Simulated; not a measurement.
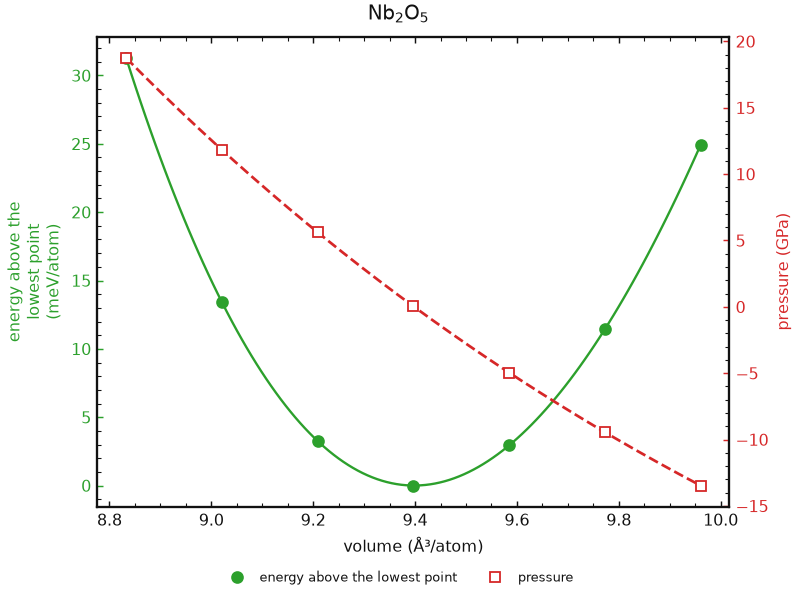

The figure shows the energy above the lowest point and pressure against volume for Nb₂O₅, space group Pn-3m (No. 224) (one of a set of cubic test structures, which need not be the stable phase).

Computed with a development build: equation of state of a cubic crystal from periodic Kohn-Sham density functional theory without spin, third-order Birch-Murnaghan fit to the free energies; pressure corrected for the finite basis. Level: PBE.

- structure type: cubic X2O5
- atoms in cell: 14
- space group number: 224
- lattice centring: simple cubic
- k mesh: 22×22×22
- occupation method: Fermi–Dirac
- occupation width: 0.06123 eV
- wave cutoff: 420 eV
- datasets: soft-1 PAW
- density tolerance: 1.3e−07 eV
- bands: 70
- density cutoff ratio: 4
- search for lower states: default

**What equilibrium volume and bulk modulus follow from the curve?**

A third-order Birch–Murnaghan fit gives V0 = 9.40 Å³/atom, B0 = 263 GPa and B′ = 4.4.

**What does the pressure do across the range?**

It falls from 18.7 GPa at volume 8.8328 Å³/atom to −13.5 GPa at 9.9604 Å³/atom, and changes sign near 9.40 Å³/atom.

Keep in mind: cubic model structure, not the ambient form.
